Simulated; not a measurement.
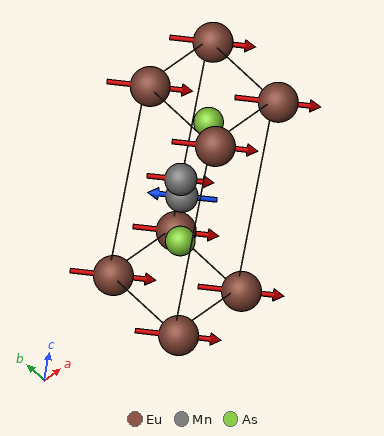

An orthographic spheres-only view of the structure, from a general direction. The wireframe shows the simulation cell. Arrows are the site magnetic moments above 0.25 μB (those induced on non-metal atoms are left out); longer means larger, in their computed directions (spin part only); red points roughly along the largest moment (counted as +), blue roughly against it and purple across it. The run used spinors without spin-orbit coupling, so the overall direction is arbitrary.

This is the state reached for EuMn$_{2}$As$_{2}$. Run with DFT, PAW plane waves, LDA+U and these settings: plane waves up to 420 eV, a 5×5×3 grid in reciprocal space, Fermi-Dirac smearing of 0.011 eV, U_eff = 6.08 eV on Eu f, spinor wavefunctions.

Q: What do the arrows say about the order?

A: Ferrimagnetic (within this cell). Site moments: 1 Eu +6.5 μB, 1 Mn +3.0 μB and 1 Mn −3.5 μB. The net spin moment of the whole cell is 6.7 μB, including what lies between the atoms and on sites without an arrow.

Shown is a known structure type with the cell strained and the atoms shaken on purpose, as it stood before any relaxation. It went into a calculation with the program.

At this level of theory the cell isn't at rest (force components up to 6.3 eV/Å), so its distances can differ from those at equilibrium, the more so the softer the solid, and its magnetic state may change on relaxation.

Cost: the run behind this (5 atoms in its input) took 1.7 min (wall time) on 2 threads (processor not recorded). The program was a development build.
